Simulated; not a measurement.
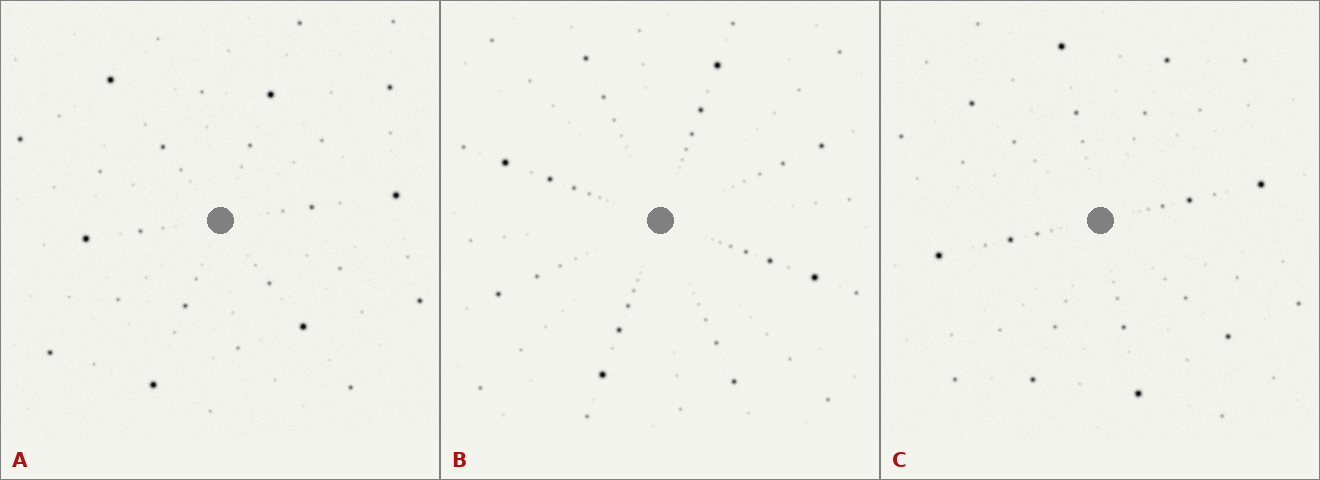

Simulated back-reflection Laue patterns (white X-rays, 0.45 to 2.2 Å, flat plate covering ±45° about the beam, kinematic intensities, seen from the source). Crystal: Co, space group Pm-3m (No. 221), a = 2.296 Å. Structure: the geometry relaxed with DFT, PBEsol, plane waves (420 eV) with PAW, scalar-relativistic; the starting structure was generated, so it need not be a known form of this composition.

### The directions [001], [110], [111] point towards the source, in some order. Which is which?

A: [111], symmetry 3m (a threefold axis with three mirror lines). B: [001], symmetry 4mm (a fourfold axis with mirror lines). C: [110], symmetry 2mm (a twofold axis with two mirror lines). The Laue class is m-3m.

Timing: the PBEsol relaxation behind this took 5.8 s of wall time on 2 threads of Arm Neoverse V2. The host was shared, and the program was a development build.
